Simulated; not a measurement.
System: Rb (space group P6/mmm).

Calculation: plane-wave DFT, scalar-relativistic PAW made under PBE with cores redone for the functional, no dispersion; the given relaxed cell is scaled uniformly, energy at zero smearing counts from the unscaled cell, pressure at the given Fermi-Dirac smearing is positive in compression. All runs: no spin polarisation.

```tsv
setting	value
wave cutoff	420 eV
smearing width	0.1 eV
```

Settings that differ: PBEsol: k mesh 5×5×8; revPBE: k mesh 5×5×7; V(given) differs: PBEsol 86.98 Å³/atom, revPBE 99.91 Å³/atom.

Predict the pressure against V/V(given), with one curve for each functional. The cases: PBEsol; revPBE.

The fitted equilibrium volumes, smallest first, are PBEsol 86.95, revPBE 99.72 Å³/atom. The fitted bulk moduli, smallest first, are revPBE 2.34, PBEsol 2.88 GPa. For PBEsol, the pressure falls from 0.47 GPa at V/V(given) 0.88 to −0.26 GPa at 1.12, and changes sign near 1.00. For revPBE, the pressure falls from 0.38 GPa at V/V(given) 0.88 to −0.21 GPa at 1.12, and changes sign near 1.00.

PBEsol:
| V/V(given) | pressure (GPa) |
| --- | --- |
| 0.88 | 0.47 |
| 0.92 | 0.28 |
| 0.96 | 0.13 |
| 1.00 | 0.01 |
| 1.04 | −0.10 |
| 1.08 | −0.18 |
| 1.12 | −0.26 |

revPBE:
| V/V(given) | pressure (GPa) |
| --- | --- |
| 0.88 | 0.38 |
| 0.92 | 0.23 |
| 0.96 | 0.11 |
| 1.00 | 0.01 |
| 1.04 | −0.08 |
| 1.08 | −0.15 |
| 1.12 | −0.21 |

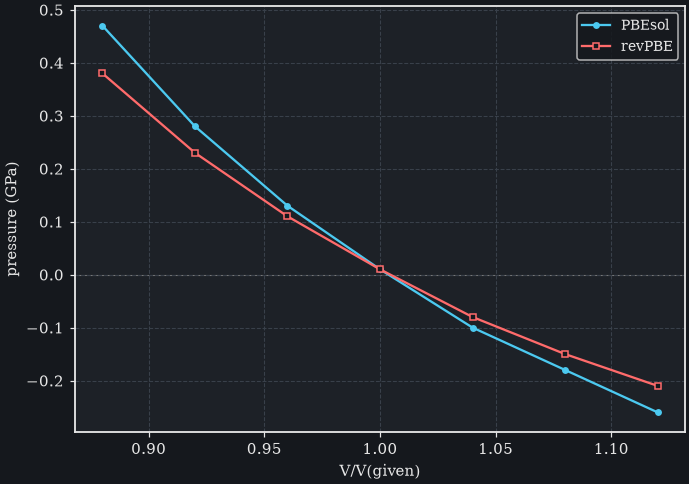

Wall time of the runs with 3 atoms in the input: revPBE equation of state (7 runs), 1.1 to 1.9 s each on 2 threads of Intel Xeon 6975P-C (Granite Rapids); PBEsol equation of state (7 runs), 2.4 to 4.6 s each on 2 threads of Intel Xeon Platinum 8259CL (Skylake/Cascade Lake). This isn't a like-for-like benchmark. The hosts were shared, and the program was a development build.
